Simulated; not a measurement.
System: TiCl₂, space group P4_2/mnm (No. 136) (cell built by us, not taken from a database).

Structure:
```yaml
crystal:
  lattice:
    - [5.94074, 0.00000, 0.00000]
    - [0.00000, 5.94074, 0.00000]
    - [0.00000, 0.00000, 3.51557]
  atoms:
    - { symbol: Ti, position: [0.00000, 0.00000, 0.00000] }
    - { symbol: Ti, position: [0.50000, 0.50000, 0.50000] }
    - { symbol: Cl, position: [0.29395, 0.29395, 0.00000] }
    - { symbol: Cl, position: [0.70605, 0.70605, 0.00000] }
    - { symbol: Cl, position: [0.79395, 0.20605, 0.50000] }
    - { symbol: Cl, position: [0.20605, 0.79395, 0.50000] }
```

How it was computed, with an electronic-structure code: several magnetic starts of one crystal ranked at fixed atoms, signs over the magnetic atoms (u up, d down); plane-wave DFT of a periodic cell. Level: PBEsol.

cell charge 0 e; exact exchange fraction 0; potentials PAW default; wave cutoff 420 eV; k mesh 6x6x10; occupation rule Gaussian; occupation width 0.1 eV.

Key: 1 = non-magnetic; 2 = ferromagnetic; 3 = parallel large; 4 = antiferromagnetic (signs ud); 5 = parallel small.

Predict the energy above the lowest of each magnetic start.

Among these starts the lowest are no. 2, no. 3 and no. 5, which are equal within what the calculation resolves; the next, no. 4, is 24.0 meV/atom higher. In rising order: no. 2 (0.0), no. 3 (0.0), no. 5 (0.0), no. 4 (24.0), no. 1 (56.1), in meV/atom. The largest site moment, in μB, is 0.000 for no. 1, 1.408 for no. 2, 1.408 for no. 3, 1.123 for no. 4 and 1.407 for no. 5. The final order is non-magnetic for no. 1, ferromagnetic for no. 2, ferromagnetic for no. 3, antiferromagnetic for no. 4 and ferromagnetic for no. 5.

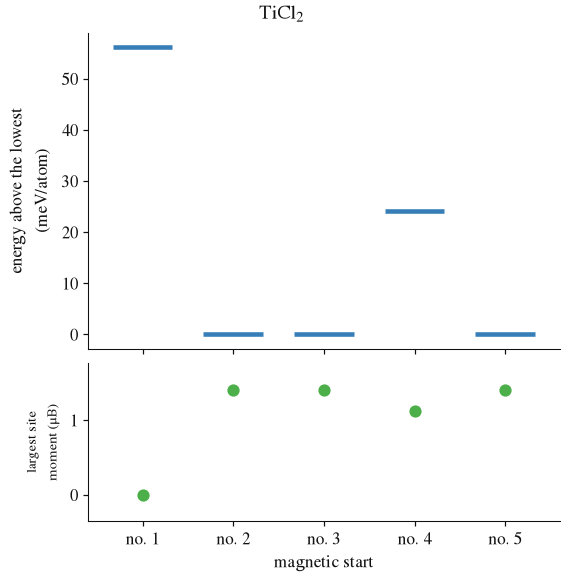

Note: not tested for a lower state.

Cost: 5 timed runs behind this (PBEsol single point; inputs of 6 atoms) took 11 to 85 s of wall time each (median 47 s), on one thread of Arm Neoverse V2. Launch command: `dft run input.yaml --threads 1 --pin off --max-ram 2560MiB --backend cpu --events-out ev --progress --plain --runs-dir out`. The hosts were shared with other jobs. The program was a development build.
